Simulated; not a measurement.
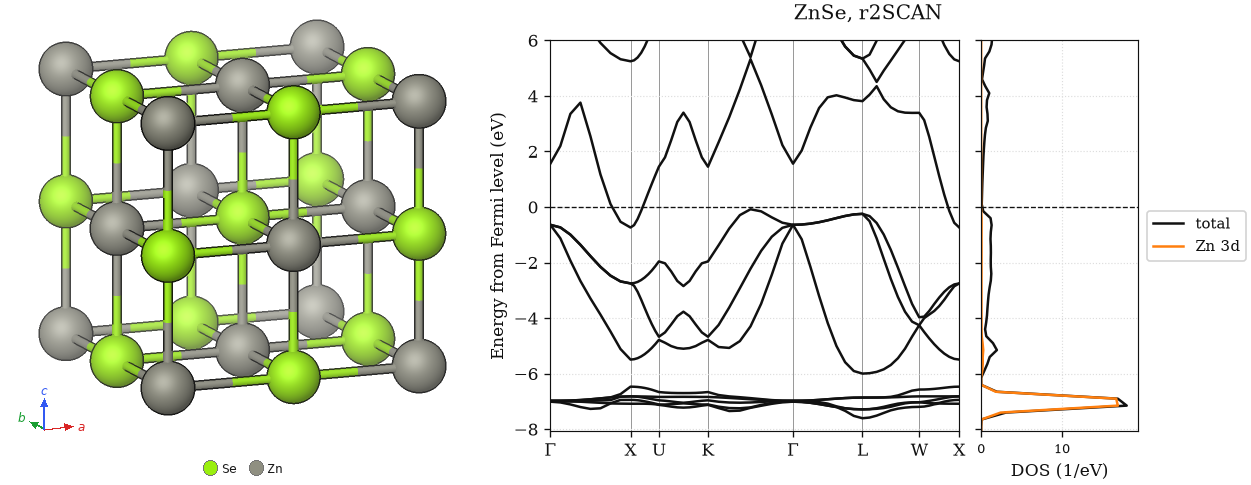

Band structure and density of states, beside the structure. Energies are counted from the Fermi level. The path runs straight from each named point to the next. The partial curves are projected on Löwdin-orthogonalised atomic shells; they sum to less than the total at higher energies, where shells without a projector contribute.

The input:

```
crystal:
  lattice:
    - [0.0, 2.644008, 2.644008]
    - [2.644008, 0.0, 2.644008]
    - [2.644008, 2.644008, 0.0]
  atoms:
    - { symbol: Se, position: [0.5, 0.5, 0.5] }
    - { symbol: Zn, position: [0.0, 0.0, 0.0] }
  symmetry: { tolerance: 0.0003 }
kpoints:
  mp_grid: { grid: [11, 11, 11], shift: [0, 0, 0] }
  band_path:
    path:
      - [0.0, 0.0, 0.0]
      - [0.5, 0.0, 0.5]
      - [0.625, 0.25, 0.625]
      - [0.375, 0.375, 0.75]
      - [0.0, 0.0, 0.0]
      - [0.5, 0.5, 0.5]
      - [0.5, 0.25, 0.75]
      - [0.5, 0.0, 0.5]
    npoints: 8
magnetization:
  spin_polarized: false
scf:
  occupations: { method: fermi_dirac }
  lower_state_search: "off"
  max_iter: 200
hamiltonian:
  pseudopotentials: { kind: paw }
  xc: r2scan
basis:
  ecutwfc: 500
  fft_grid_basis: typed
output:
  forces: true
  stress: true
  eigenvalues: true
  bader: true
  populations: true
  elf: true
  write_potential: true
  volumetric_format: npy
  dos:
    e_range: [-12, 8]
    de: 0.05
    projected: { site_lists: { Se: [Se], Zn: [Zn] } }
checkpoint:
  read: saved_state
```

**Metal, semiconductor or insulator?**

A metal: 1 band crosses the Fermi level along this path.

**Where is the tallest peak in the window, and which states make it?**

The tallest peak in the window is at −7.2 eV; by projected weight it is Zn 3d almost alone.

**Where is the centre of the Zn 3d band?**

Over the range shown, the centre of the Zn 3d weight lies 6.9 eV below the Fermi level, and the shell is essentially full.

**Which levels at X lie nearest to the Fermi level?**

At X the nearest levels lie 0.74 eV below and 5.25 eV above the Fermi level.

The structure was built from a prototype or by substitution, so it need not be a known phase.

The run behind this (2 atoms in its input) took 21 s of wall time on one thread (processor not recorded). The program was a development build.
